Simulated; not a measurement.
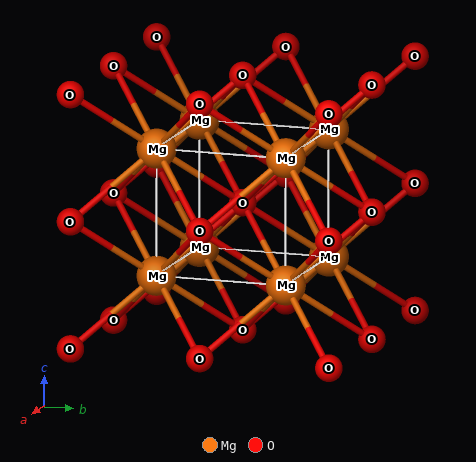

Structure drawing (ball-and-stick), viewed slightly off an axis. The edges of the conventional unit cell are marked. Bonded neighbours in the next cells are drawn too.

MgO, space group P4/mmm (No. 123), a = 2.623 Å, b = 2.623 Å, c = 2.513 Å, α = 90.00°, β = 90.00°, γ = 90.00°. Origin of the cell: a structure type filled with these elements by a generator (whether the compound takes this form wasn't checked). The cell was then strained or its atoms displaced on purpose. It was run through an electronic-structure code as a DFT input.

This one geometry was computed with an electronic-structure code (DFT, plane waves, PAW) at three levels of theory: PBE, HSE06 and r2SCAN. It was relaxed with r2SCAN and then strained.

**Which level gives the highest pressure at this volume, and what does that say about its equilibrium volume?**

Highest: PBE (14.2 GPa), which points to the largest equilibrium volume. Lowest, with the smallest volume: HSE06 (6.9 GPa). Levels within 0.5 GPa of each other can't be told apart.

**How does the band gap change with the level of theory?**

PBE: a gap of 2.66 eV, indirect; r2SCAN: a gap of 3.53 eV, indirect; HSE06: a gap of 4.28 eV, indirect.

**Collect the results in a table.**

| level | cutoff (eV) | k-mesh of the run's cell | gap (eV) | pressure (GPa) |
| --- | --- | --- | --- | --- |
| PBE | 420 | 10×10×10 | 2.66 | 14.2 |
| HSE06 | 420 | 6×6×6 | 4.28 | 6.9 |
| r2SCAN | 500 | 10×10×10 | 3.53 | 7.8 |

Gaps are taken on the k-mesh, the band path or extra points of each run.

Wall-clock times with 2 atoms in the input: PBE single point, 1.8 s; r2SCAN single point, 3.3 s; HSE06 single point, 31 s. They ran on 4 threads (processor not recorded). Launch command: `dft run input.yaml --threads 4 --pin off --max-ram 3686MiB --backend cpu --events-out ev --progress --plain --runs-dir out`. The times give a sense of scale, and aren't a controlled comparison. The program was a development build.
